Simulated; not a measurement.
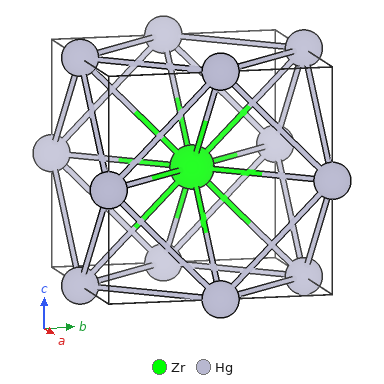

System: ZrHg₃, space group Pm-3m (No. 221) (cell built by us, not taken from a database). The picture shows the conventional cell.

Structure:
```
CELL_PARAMETERS angstrom
4.45007 0.00000 0.00000
0.00000 4.45007 0.00000
0.00000 0.00000 4.45007
ATOMIC_POSITIONS crystal
Zr 0.50000 0.50000 0.50000
Hg 0.00000 0.00000 0.50000
Hg 0.00000 0.50000 0.00000
Hg 0.50000 0.00000 0.00000
```

Method: harmonic phonon frequencies at the zone centre with atoms at rest in the given cell, without the long-range term of polar modes, the three translations left out, imaginary frequencies are negative; plane waves with PAW datasets, Γ-centred k mesh. Level: PBE, no spin polarisation.

- wave cutoff: 420 eV
- k mesh: 10×10×10
- occupations: Fermi–Dirac
- smearing width: 0.15 eV
- pressure: 0 GPa
- phonon method: linear response

Describe the result: the zone-centre optical phonon frequencies (the three acoustic modes are left out).

No frequency is imaginary, so the structure is stable to these displacements (zone-boundary modes weren't tested here). The highest mode lies at 121.6 cm⁻¹. The optical modes lie at 54.9 (×3), 77.0 (×3), 121.6 (×3) cm⁻¹.

```
frequency (cm⁻¹)
            54.9
            54.9
            54.9
            77.0
            77.0
            77.0
           121.6
           121.6
           121.6
```

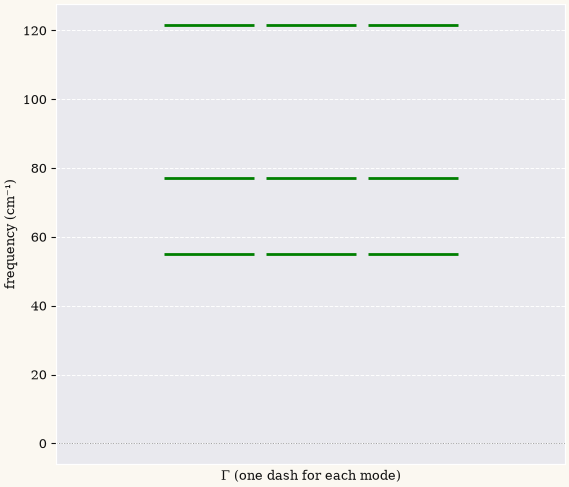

Note: metal sensitive to the k mesh.

Time and hardware: the PBE phonon run behind this took 14 min of wall time on one thread of Intel Xeon at 2.5 GHz (Skylake/Cascade Lake), with a peak memory of 1.9 GiB. Launch command: `dft run input.yaml --threads 1 --pin off --max-ram 2560MiB --backend cpu --events-out ev --progress --plain --runs-dir out`. The host was shared with other jobs. The program was a development build.
